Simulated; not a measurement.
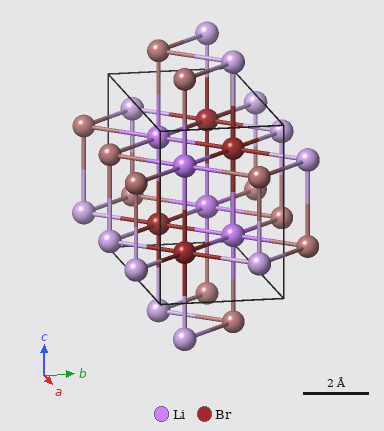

The structure above is drawn in ball-and-stick style and viewed slightly off an axis. Thin lines show the simulation cell, with boundary atoms drawn in all their periodic places. The bonded neighbours beyond the faces are included, in fainter colours.

```xyz
8
Lattice="7.7945 0.0000 0.0000 0.0000 3.8975 0.0000 0.0000 0.0000 5.5119" Properties=species:S:1:pos:R:3 pbc="T T T"
Li    0.9744    2.9231    1.3785
Li    6.8201    0.9744    4.1333
Li    4.8717    2.9231    1.3774
Li    2.9229    0.9744    4.1345
Br    0.9742    2.9231    4.1340
Br    6.8203    0.9744    1.3778
Br    4.8715    2.9231    4.1338
Br    2.9231    0.9744    1.3781
```

Method used: DFT PBE, scalar-relativistic, plane waves, PAW. It ran with plane waves up to 420 eV, k-points on a 4×6×4 grid, Gaussian smearing of 0.02 eV, no spin polarisation.

Question: What does a Bader analysis give?

Answer: Li +0.90 e; Br -0.90 e.

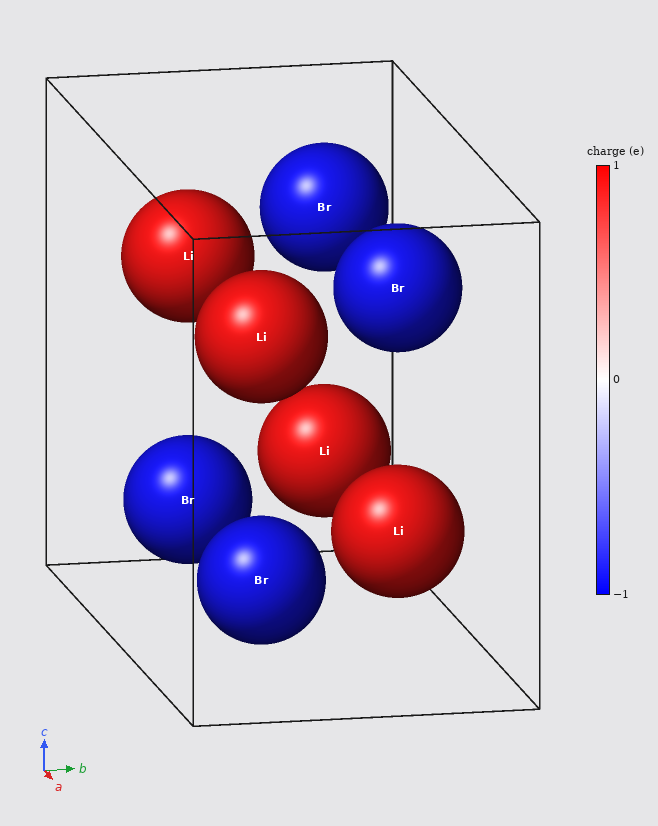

The atoms coloured by those charges.

Origin of the cell: a structure type filled with these elements by a generator (whether the compound takes this form wasn't checked). Earlier steps of the study may have refined or changed the cell and positions. A calculation with the program used it as input.

Timing: the PBE single point behind this (8 atoms in its input) took 1.7 min of wall time on one thread of Arm Neoverse V1, with a peak memory of 0.77 GiB. Launch command: `dft run input.yaml --threads 1 --pin off --max-ram 2560MiB --backend cpu --events-out ev --progress --plain --runs-dir out`. The host was shared with other jobs. The program was a development build.
